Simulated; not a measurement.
System: BeZnO2 (ordered alloy on wurtzite lattice), space group P3m1 (No. 156), 4 atoms in the cell, relaxed with r2SCAN.

Space group P3m1 (No. 156). a = 2.933 Å, b = 2.933 Å, c = 4.954 Å, α = 90.00°, β = 90.00°, γ = 120.00°
```json
{"atom": "Be", "site": "1b", "symmetry": "3m.", "x": "0.3333", "y": "0.6667", "z": "0.0089"}
{"atom": "Zn", "site": "1c", "symmetry": "3m.", "x": "0.6667", "y": "0.3333", "z": "0.5103"}
{"atom": "O", "site": "1b", "symmetry": "3m.", "x": "0.3333", "y": "0.6667", "z": "0.3286"}
{"atom": "O", "site": "1c", "symmetry": "3m.", "x": "0.6667", "y": "0.3333", "z": "0.9023"}
```

Method: PBE, built-in PAW set, no spin polarisation, no spin-orbit coupling, 12×12×6 k mesh, 420 eV cutoff.

What will the band structure and density of states look like? The path is Γ–M–K–Γ–A–L–H–A|L–M|H–K.

The bands leave a gap. The gap along this path is 2.30 eV and direct: both edges lie at Γ. Two bands meet at the valence-band top at Γ: it is doubly degenerate (spin aside). The direct gaps are 2.30 eV at Γ and 4.29 eV at A.

LDA, GGA and most meta-GGA functionals understate gaps. The cell is at 6 GPa in this functional. The cell was built by a generator and needn't be a form met in nature.

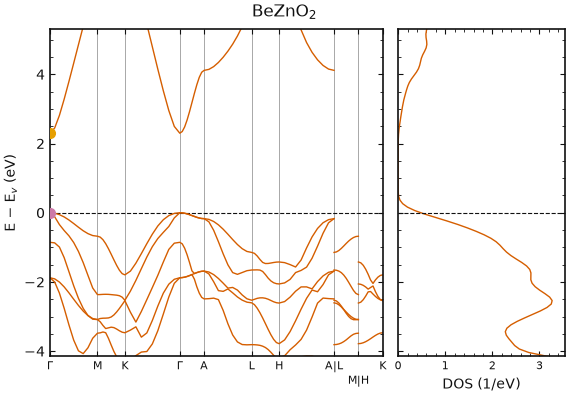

Band structure and density of states. Energies are counted from the top of the valence band. The DOS curve is built from the levels of the k mesh with Gaussians 0.55 eV wide, which also blur the band edges; ripples of that width can come from the mesh.

Timing: the PBE band structure behind this (4 atoms in its input) took 5.6 s of wall time on 2 threads of Arm Neoverse V1. Command: `dft run input.yaml --threads 2 --pin off --max-ram 2211MiB --backend cpu --events-out ev --progress --plain --runs-dir out`. The host was shared, and the program was a development build.
